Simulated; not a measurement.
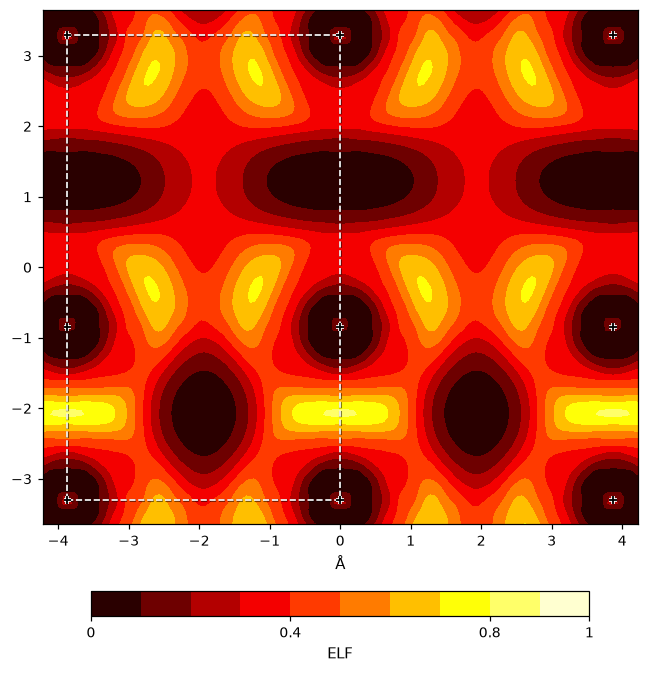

The electron localisation function on a plane through atoms (crosses mark nuclei in the plane).

All numbers below come from an electronic-structure code, DFT, HSE06, plane waves, PAW.

Candidates:
A. CsCl, a = 7.21 Å, b = 7.21 Å, c = 7.21 Å, α = 90.00°, β = 90.00°, γ = 90.00°. Space group Fm-3m; started from the rocksalt prototype, which need not be the ambient phase; changed on purpose from its base cell (hydrostatic strain +3.0%).
B. NbAgO3, a = 5.59 Å, b = 5.62 Å, c = 3.96 Å, α = 90.00°, β = 90.00°, γ = 90.00°. Space group Cmmm; started from the cubic perovskite prototype, which need not be the ambient phase; changed on purpose from its base cell (shear xy strain +0.5%).
C. Ge, a = 3.87 Å, b = 6.92 Å, c = 6.59 Å, α = 90.00°, β = 90.00°, γ = 90.00°. Space group Cmcm; started from the lonsdaleite (2H) prototype, which need not be the ambient phase; changed on purpose from its base cell (uniaxial x strain -3.2%); computed pressure about 3 GPa in this cell.

Q: Which candidate gave the map?

A: Candidate C: Ge on the (010) plane of the conventional cell, which holds Ge.

Run times: 3 timed runs behind this (HSE06 single point; inputs of 2 to 5 atoms) took 17 to 73 s of wall time each, on 2 to 4 threads (processor not recorded). Launch command of the longest: `dft run input.yaml --threads 4 --pin off --max-ram 3686MiB --backend cpu --events-out ev --progress --plain --runs-dir out`. The program was a development build.
